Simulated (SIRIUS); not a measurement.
**A series of single points on BeTe**

System: BeTe (Fm-3m, 2 atoms in the cell).
Method: Kohn-Sham DFT of a periodic cell, PBE, dojo-sr-pbe-0.4.1-standard, no spin polarisation (SIRIUS 7.10.0).

The 7 runs differ only in the geometry, by an even scaling of the cell at fixed fractional positions. The structure was built on a prototype by a generator; it need not be a known phase.

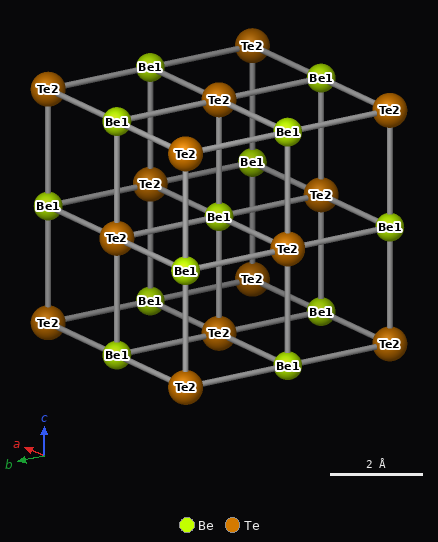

Figure 1. The structure of run 4 (ball-and-stick view of the cell 4 times as large as that of the calculation, set on its symmetry axes, seen at an oblique angle; atoms are numbered from 1 in the order of the input).

### Input of run 4
```
{
  "control": {
    "processing_unit": "cpu",
    "verbosity": 2,
    "num_bands_to_print": 17,
    "print_forces": true,
    "print_stress": true
  },
  "parameters": {
    "electronic_structure_method": "pseudopotential",
    "xc_functionals": ["XC_GGA_X_PBE", "XC_GGA_C_PBE"],
    "gk_cutoff": 9.4,
    "pw_cutoff": 18.8,
    "ngridk": [9, 9, 9],
    "shiftk": [0, 0, 0],
    "smearing": "fermi_dirac",
    "smearing_width": 0.0018374661,
    "num_bands": 17,
    "num_mag_dims": 0,
    "num_dft_iter": 100,
    "energy_tol": 1e-08,
    "density_tol": 1e-06
  },
  "iterative_solver": {
    "type": "davidson",
    "min_tolerance": 1e-09,
    "tolerance_scale": [0.1, 0.25]
  },
  "mixer": {
    "type": "anderson",
    "beta": 0.7,
    "max_history": 8
  },
  "settings": {
    "tol_ne": 1e-10,
    "pseudo_grid_cutoff": 6.5
  },
  "unit_cell": {
    "lattice_vectors": [
      [0.0, 5.065051829096, 5.065051829096],
      [5.065051829096, 0.0, 5.065051829096],
      [5.065051829096, 5.065051829096, 0.0]
    ],
    "atom_coordinate_units": "lattice",
    "atom_types": ["Be", "Te"],
    "atom_files": {
      "Be": "Be.json",
      "Te": "Te.json"
    },
    "atoms": {
      "Be": [
        [0.5, 0.5, 0.5]
      ],
      "Te": [
        [0.0, 0.0, 0.0]
      ]
    }
  }
}
```

Command:
```bash
upf_to_json Be.upf
upf_to_json Te.upf
OMP_NUM_THREADS=1 sirius.scf --input=sirius.json --output=out.json --task=0
```

Run 3 differs from it as follows:
```diff
-      [0.0, 5.065051829096, 5.065051829096],
-      [5.065051829096, 0.0, 5.065051829096],
-      [5.065051829096, 5.065051829096, 0.0]
+      [0.0, 5.031057168461, 5.031057168461],
+      [5.031057168461, 0.0, 5.031057168461],
+      [5.031057168461, 5.031057168461, 0.0]
```

### Results, with one run withheld

```csv
run,volume per atom (Å³),"free energy per atom, from the lowest run given (meV)",pressure (GPa)
1,18.100,16.92,4.83
2,18.485,7.41,3.08
3,18.870,?,?
4,19.256,0.00,0.07
5,19.641,1.36,−1.21
6,20.026,5.65,−2.37
7,20.411,12.60,−3.42
```

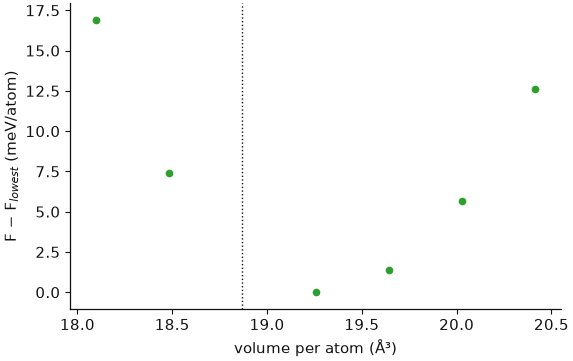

Figure 2. Free energy per atom of the runs given; the dotted line marks run 3.

What should run 3 give?

A cubic polynomial in V^(−2/3) (the Birch–Murnaghan form), fitted to the 6 runs given, misses them by under 0.01 meV per atom. With x = V^(−2/3) − 0.13903 Å⁻², it reads F = −0.0068033 − 40.967 x + 4.7088e+05 x² + 2.3553e+05 x³ (meV per atom). At run 3 it gives 1.90 meV per atom, and the run itself gives 1.90. The slope of the fit gives a pressure −dF/dV of 1.52 GPa there, and the run prints 1.50 GPa. The fit has its minimum at 19.281 Å³ per atom, where V d²F/dV² gives 67.3 GPa: the bulk modulus at this level, since symmetry fixes the shape and the positions.

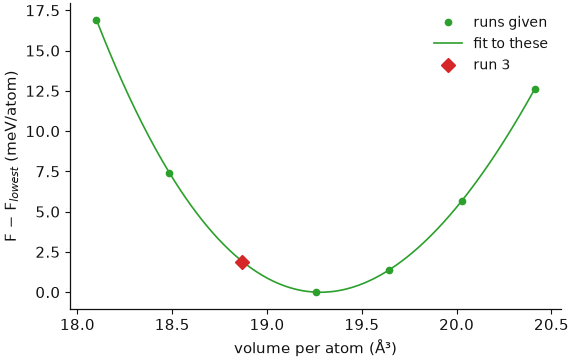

Figure 3. The fit and the withheld run.

### Some lines of the output (run 3)
```
[...]
[find] Total energy                   :    -118.80232872 (Ha),    -237.60465745 (Ry)
[find] Free energy (E-TS)             :    -118.80250082 (Ha),    -237.60500164 (Ry)
[find] Efermi                         :       0.38981603
[find] Total energy                   :    -118.80232897 (Ha),    -237.60465795 (Ry)
[find] Free energy (E-TS)             :    -118.80250091 (Ha),    -237.60500181 (Ry)
[find] Efermi                         :       0.38982133
[find] Total energy                   :    -118.80232900 (Ha),    -237.60465801 (Ry)
[find] Free energy (E-TS)             :    -118.80250092 (Ha),    -237.60500184 (Ry)
[find] Efermi                         :       0.38982342
[find] Total energy                   :    -118.80232899 (Ha),    -237.60465798 (Ry)
[find] Efermi                         :       0.38982341
[find] Total energy                   :    -118.80232899 (Ha),    -237.60465799 (Ry)
[find] Efermi                         :       0.38982384
[find] Efermi                         :       0.38982376
```

Run times: 7 timed runs behind this (PBE single point; inputs of 2 atoms) took 44 to 48 s of wall time each (median 46 s), on one thread of Arm Neoverse V1. The hosts were shared, so the times are rough.
